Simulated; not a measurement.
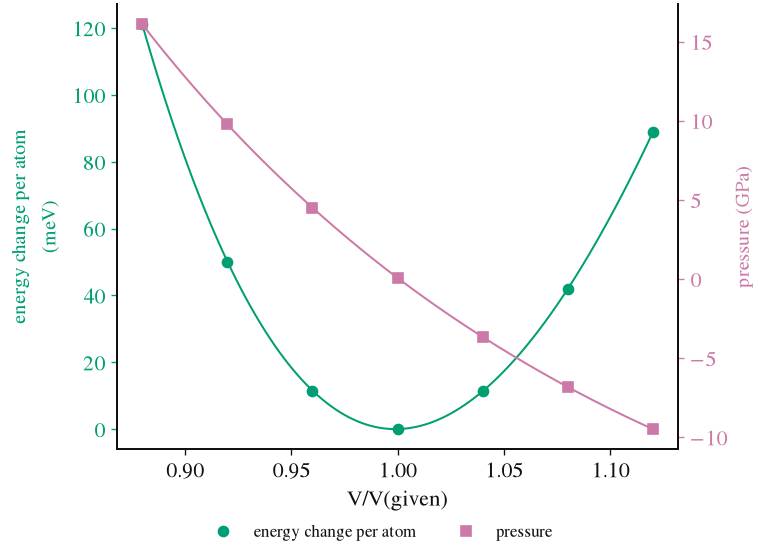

Plotted: energy change per atom and pressure against V/V(given) for Hf, space group Fm-3m (No. 225).

Cell as given: a = 3.173 Å, b = 3.173 Å, c = 3.173 Å, α = 60.00°, β = 60.00°, γ = 60.00°; 1 atom.

Method: plane-wave DFT, scalar-relativistic PAW made under PBE with cores redone for the functional, no dispersion; the given relaxed cell is scaled uniformly, energy at zero smearing counts from the unscaled cell, pressure at the given Fermi-Dirac smearing is positive in compression. Level: PBE, no spin polarisation.

```json
{"setting": "wave cutoff", "value": "420 eV"}
{"setting": "smearing width", "value": "0.1 eV"}
{"setting": "k mesh", "value": "14×14×14"}
```

V(given) is 22.58 Å³/atom.

> What equilibrium volume and bulk modulus follow from the curve?

A third-order Birch–Murnaghan fit gives V0 = 22.56 Å³/atom, B0 = 101 GPa and B′ = 3.3.

> How does the pressure vary with V/V(given)?

It falls from 16.09 GPa at V/V(given) 0.88 to −9.49 GPa at 1.12, and changes sign near 1.00.

The computed values:

```json
{"V/V(given)": "0.88", "energy change per atom (meV)": "121", "pressure (GPa)": "16.09"}
{"V/V(given)": "0.92", "energy change per atom (meV)": "50", "pressure (GPa)": "9.77"}
{"V/V(given)": "0.96", "energy change per atom (meV)": "12", "pressure (GPa)": "4.50"}
{"V/V(given)": "1.00", "energy change per atom (meV)": "0", "pressure (GPa)": "0.06"}
{"V/V(given)": "1.04", "energy change per atom (meV)": "11", "pressure (GPa)": "-3.67"}
{"V/V(given)": "1.08", "energy change per atom (meV)": "42", "pressure (GPa)": "-6.83"}
{"V/V(given)": "1.12", "energy change per atom (meV)": "89", "pressure (GPa)": "-9.49"}
```

Time and hardware: 7 timed runs behind this (PBE equation of state) took 2.4 to 5.6 s of wall time each (median 3.4 s), on one thread of Intel Xeon Platinum 8259CL (Skylake/Cascade Lake). Launch command: `dft run input.yaml --threads 1 --pin off --max-ram 3584MiB --backend cpu --events-out ev --progress --plain --runs-dir out`. The hosts were shared, so the times are rough. The program was a development build.
